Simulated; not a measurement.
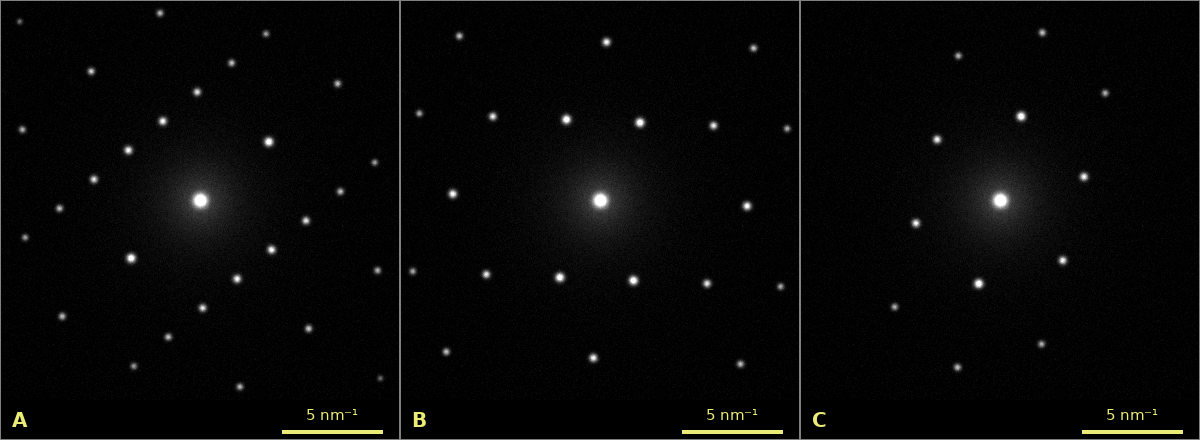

Simulated selected-area electron diffraction patterns (300 kV, kinematic approximation, thin crystal, B = 0.5 Å² for all atoms).

All three come from Mo, space group Fddd (No. 70), a = 2.640 Å, b = 5.432 Å, c = 8.876 Å. Structure: the end point of a relaxation with the program, DFT, r2SCAN, plane waves (500 eV) with PAW, scalar-relativistic; the starting structure was generated, so it need not be a known form of this composition.

```
Mo
1.0
     2.64036    0.00000    0.00000
     0.00000    5.43240    0.00000
     0.00000    0.00000    8.87633
Mo
8
Direct
  0.25000 0.25000 0.75000
  0.50000 0.00000 0.00000
  0.25000 0.75000 0.25000
  0.50000 0.50000 0.50000
  0.75000 0.25000 0.25000
  0.00000 0.00000 0.50000
  0.75000 0.75000 0.75000
  0.00000 0.50000 0.00000
```

Question: Assign the zone axes [011], [101], [110] to A, B and C.

Answer: A is [110]: centred rectangular net of 0 0 2 (itself extinct) at d = 4.44 Å and 1 -1 1 at d = 2.29 Å, at 75.0°. B is [101]: centred rectangular net of 0 2 0 (itself extinct) at d = 2.72 Å and 1 1 -1 at d = 2.29 Å, at 65.0°. C is [011]: centred rectangular net of 0 2 -2 at d = 2.32 Å and 1 1 -1 at d = 2.29 Å, at 60.3°.

Cost: the r2SCAN relaxation behind this (2 atoms in its input) took 9.4 min (wall time) on one thread of Intel Xeon Platinum 8259CL (Skylake/Cascade Lake). Command: `dft run input.yaml --threads 1 --pin off --max-ram 3584MiB --backend cpu --events-out ev --progress --plain --runs-dir out`. The host was shared with other jobs. The program was a development build.
